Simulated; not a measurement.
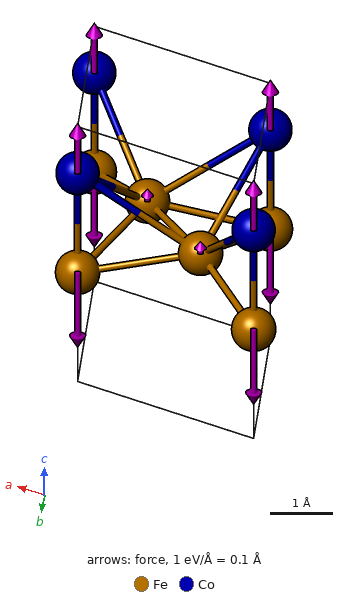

Starting geometry of crystalline Fe₃Co (a generated structure, set up in P6mm) (coarse preliminary run) with the computed forces as purple arrows. The picture is a ball-and-stick view of the cell of the calculation, seen from a free direction.

Computed with DFT PBE, scalar-relativistic, plane waves, PAW. (plane-wave cutoff 420 eV; k-point mesh 6 × 6 × 4; occupations gaussian; smearing width 0.1 eV; collinear spin; cell and atoms relaxed; force threshold 0.04 eV/Å; at most 70 steps)

Is this structure relaxed? If not, where do the atoms go?

Answer. It isn't relaxed: the largest force vector, on a Fe atom, is 14.02 eV/Å. The atoms end up moving mostly along the starting forces (cosine between the two patterns 0.87). After 9 accepted moves (11 points after the start) the energy has fallen by 1721 meV per atom. Largest force component: 14 eV/Å at the start, 0.036 eV/Å at the end. The pressure goes from 95.39 to −0.01 GPa. At 2 points the geometry stayed and the basis and grid were re-selected for the new cell (energy shift of 8.5 meV per atom at most each time). A Fe atom moves most relative to the cell: 0.57 Å along −c. By element the largest moves are Fe 0.57 Å, Co 0.09 Å. The volume changes by +11.7 %, with a = b 3.461 → 3.761 Å (+8.7 %), c 4.680 → 4.427 Å (−5.4 %). Near-neighbour distances that change, for instance: Co–Fe 2.860 → 2.044 Å, Co–Fe 1.820 → 2.383 Å, Fe–Fe 2.044 → 2.489 Å, Fe–Fe 1.998 → 2.171 Å. New bonds form: Co–Fe (2.86 → 2.04 Å). The space group stays P6mm (No. 183). The program noted that the starting moments weren't kept.

The PBE cell relaxation behind this (4 atoms in its input) took 37 s of wall time on 4 threads of Intel Xeon 6975P-C (Granite Rapids), with a peak memory of 0.45 GiB. The command was `dft run input.yaml --threads 4 --pin off --max-ram 8192MiB --backend cpu --events-out ev --progress --plain --runs-dir out`. The host was shared, and the program was a development build.
